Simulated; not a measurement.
Input of the run:

```
crystal:
  lattice:
    - [-1.6845953524, 1.6845953524, 7.227574475]
    - [1.6845953524, -1.6845953524, 7.227574475]
    - [1.6845953524, 1.6845953524, -7.227574475]
  atoms:
    - { symbol: Al, position: [0.0, 0.0, 0.0] }
    - { symbol: "N", position: [0.4341327563, 0.9341327563, 0.5] }
    - { symbol: In, position: [0.3414686933, 0.3414686933, 0.0] }
    - { symbol: "N", position: [0.75, 0.25, 0.5] }
    - { symbol: In, position: [0.6585313067, 0.6585313067, 0.0] }
    - { symbol: "N", position: [0.0658672437, 0.5658672437, 0.5] }
kpoints:
  mp_grid: { grid: [6, 6, 6] }
  band_path:
    path:
      - [0.0, 0.0, 0.0]
      - [0.0, 0.0, 0.5]
      - [0.25, 0.25, 0.25]
      - [0.0, 0.5, 0.0]
      - [0.5, 0.5, -0.5]
      - [0.2635814473, 0.7364185527, -0.2635814473]
      - [-0.2635814473, 0.2635814473, 0.2635814473]
      - [-0.0271628947, 0.0271628947, 0.5]
      - [0.5, 0.5, -0.0271628947]
    npoints: 1
hamiltonian:
  xc: hse06
scf:
  occupations: { method: fixed }
  n_extra_bands: 5
output:
  forces: true
  stress: true
  eigenvalues: true
  write_density: true
  write_potential: true
  elf: true
  volumetric_format: npy
```

Run as:
```bash
dft run input.yaml --threads 4 --pin off --max-ram 6451MiB --backend cpu --events-out ev --progress --plain --runs-dir out
```

Predict the main features of the density of states.

There is a gap; over the k points computed it is 1.52 eV (direct among those points). The upper group of valence states starts about 6.5 eV under the valence-band top (which lies at −0.8 eV on this axis), with a gap beneath it; it holds about 18 electrons a cell.

The k mesh is coarse, so the curve is spiky and fine features aren't converged.

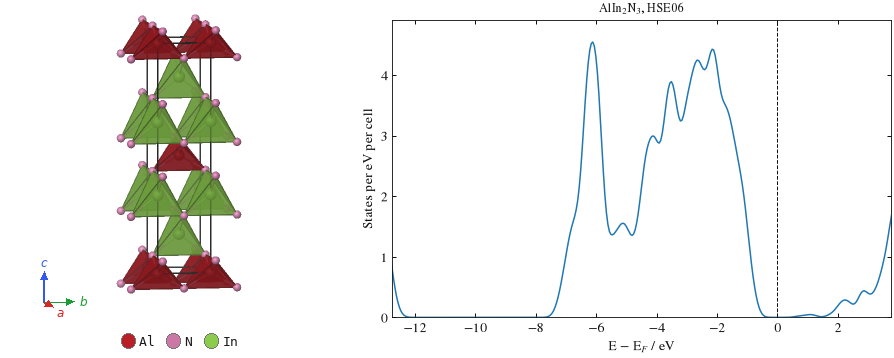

Density of states, beside the structure. Energies are counted from the Fermi level, put mid-gap where there is a gap. The curve is built from the levels of the k mesh with Gaussians 0.4 eV wide, which also blur the band edges.

Cost: the HSE06 single point behind this (6 atoms in its input) took 4.1 min of wall time on 4 threads of Arm Neoverse V1, with a peak memory of 3.9 GiB. The host was shared, and the program was a development build.
